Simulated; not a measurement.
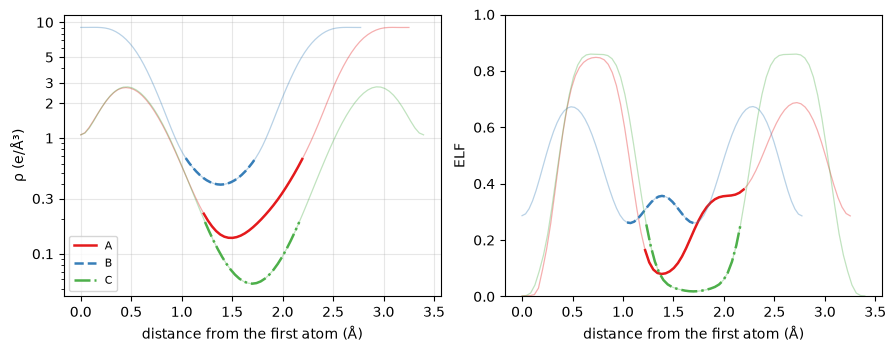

SrIr$_{2}$. Valence pseudo-density and electron localisation function along straight lines between neighbouring atoms. Thin, pale parts lie inside the atomic spheres.

Space group Fd-3m; built by placing these elements on a known structure type; computed pressure about −5 GPa in this cell; computed without spin polarisation.

Theory: DFT, PAW plane waves, PBE.

In a PAW calculation such maps are meaningful between the atoms, not at the nuclei.

Which curve belongs to which contact (Ir–Ir, Sr–Ir and Sr–Sr)? The first atom named is at distance zero.

Answer. Curve A: Sr–Ir (3.25 Å): ρ at the midpoint is about 0.15 e/Å³; the ELF is about 0.15 at the midpoint: no shared electron pair shows on this line. Curve B: Ir–Ir (2.77 Å): the density is about 0.4 e/Å³ at the midpoint; the ELF is about 0.35 at the midpoint. Curve C: Sr–Sr (3.40 Å): the density is about 0.06 e/Å³ at the midpoint; the ELF is about 0 at the midpoint: no shared electron pair shows on this line.

Timing: the run behind this (6 atoms in its input) needed 43 s of wall time on one thread of Arm Neoverse V2, with a peak memory of 0.52 GiB. The host was shared with other jobs. The program was a development build.
